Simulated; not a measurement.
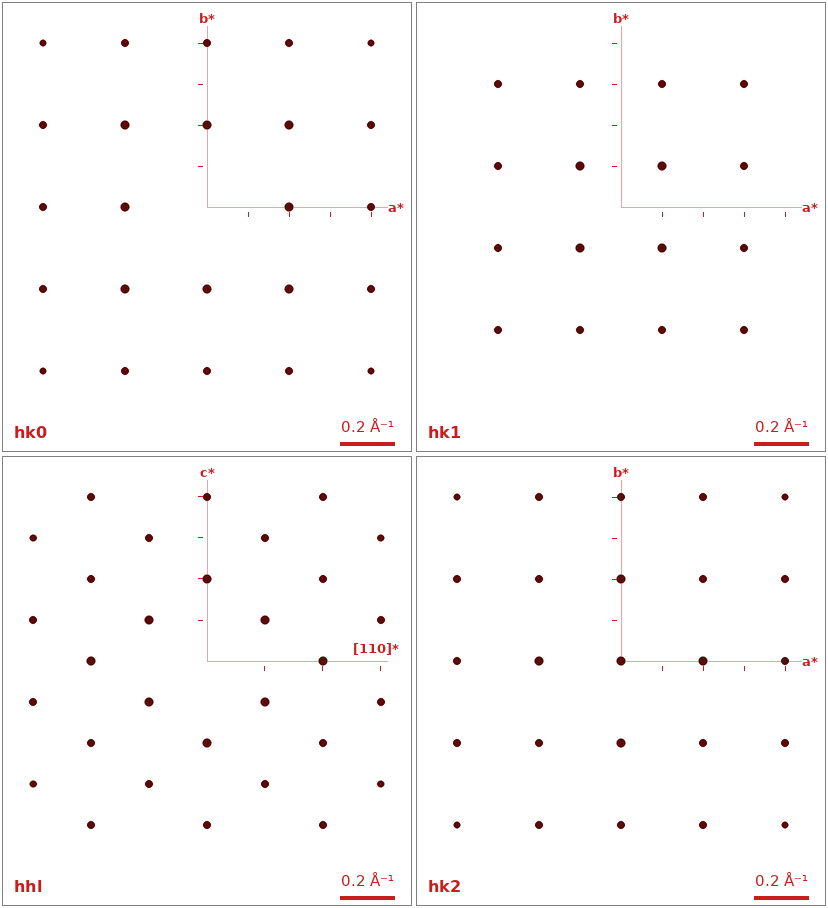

Simulated precession-type sections (X-rays; kinematic intensities, B = 0.5 Å²). The ticks mark integer indices of the conventional cell.

Q: Read the reciprocal cell and give the direct cell.

A: a* = 0.154, b* = 0.154, c* = 0.154 Å⁻¹; the cell is cubic with a = 6.48 Å.

Q: List the systematic absences.

A: Reflections are present only under these conditions. hkl: h + k = 2n, h + l = 2n; hk0: h = 2n, k = 2n; hhl: h + l = 2n; h00: h = 2n. The lattice is face-centred (F).

Q: Which space groups fit?

A: The intensities have Laue symmetry m-3m (the hk0 layer shows 4mm, hk1 shows 4mm). With these conditions the candidates are F432 (No. 209), F-43m (No. 216), Fm-3m (No. 225). Diffraction geometry alone does not choose among them; the structure has Fm-3m. The compound is Ba. Structure: the geometry relaxed with DFT, revPBE, plane waves (420 eV) with PAW, scalar-relativistic; the starting structure was generated, so it need not be a known form of this composition.

Run time: the revPBE relaxation behind this needed 4.1 s of wall time on 2 threads (processor not recorded). The program was a development build.
